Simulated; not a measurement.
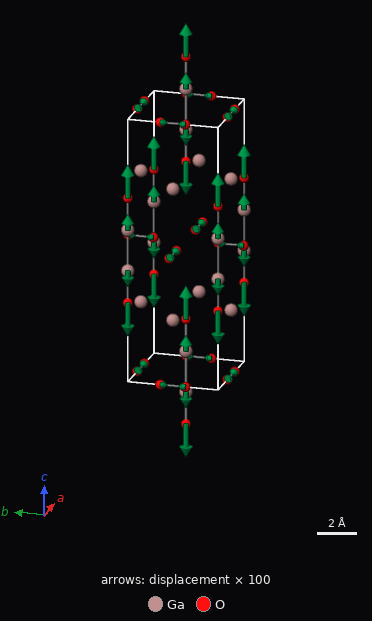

A relaxation of solid Ga₂O₃ (built on the K2Ga3-139 type type). The starting structure is drawn; green arrows show the displacements (the part carried along by the change of the cell is left out), magnified 100 times.

The picture is a ball-and-stick view of the conventional cell (2 times the calculation's cell), seen from a free direction. Lengths and directions refer to the drawn axes.

All numbers below come from DFT, r2SCAN+rVV10, plane waves, PAW.

Input
```yaml
crystal:
  lattice:
    - [-2.4171368774, 2.4171368774, 7.1235123869]
    - [2.4171368774, -2.4171368774, 7.1235123869]
    - [2.4171368774, 2.4171368774, -7.1235123869]
  atoms:
    - { symbol: Ga, position: [0.4223284876, 0.4223284876, 0.0] }
    - { symbol: Ga, position: [0.75, 0.25, 0.5] }
    - { symbol: Ga, position: [0.5776715124, 0.5776715124, 0.0] }
    - { symbol: Ga, position: [0.25, 0.75, 0.5] }
    - { symbol: O, position: [0.3606682297, 0.0, 0.3606682297] }
    - { symbol: O, position: [0.3002369397, 0.3002369397, 0.0] }
    - { symbol: O, position: [0.0, 0.3606682297, 0.3606682297] }
    - { symbol: O, position: [0.6393317703, 0.0, 0.6393317703] }
    - { symbol: O, position: [0.6997630603, 0.6997630603, 0.0] }
    - { symbol: O, position: [0.0, 0.6393317703, 0.6393317703] }
kpoints:
  mp_grid: { grid: [6, 6, 6] }
hamiltonian:
  xc: r2scan
  dispersion: rvv10
scf:
  occupations: { method: fermi_dirac, width: 0.03 }
relax:
  f_tol: 0.01
  cell: {}
  max_steps: 120
```

Launched with:
```bash
dft run input.yaml --threads 4 --pin off --max-ram 4608MiB --backend cpu --events-out ev --progress --plain --runs-dir out
```

> Which element moves most?

Oxygen: up to 0.018 Å, against 0.009 Å for gallium.

> Describe the change and its energy.

The largest moves relative to the cell, 0.018 Å, are those of O6 and O9. O6 goes along −c. Largest moves by element: O 0.018 Å, Ga 0.009 Å. The drawn cell changes at constant volume: a = b 4.834 → 4.867 Å (+0.7 %), c 14.247 → 14.056 Å (−1.3 %). Some distances before and after: Ga1–O6 1.739 → 1.726 Å, Ga1–Ga3 2.213 → 2.201 Å. The space group stays I4/mmm (No. 139). After 3 accepted moves (4 points after the start) the energy has fallen by 8.3 meV per cell of the calculation. Largest force component: 0.29 eV/Å at the start, 0.007 eV/Å at the end. The pressure goes from −0.22 to −0.03 GPa. The SCF was repeated once at an unchanged geometry on a basis and grid sized afresh for the cell, which shifted the energy by less than 0.05 meV per cell of the calculation at most. The run took 31 s on 4 threads of Intel(R) Xeon(R) 6975P-C (Granite Rapids), with other jobs on the host, peak memory 1.3 GiB.
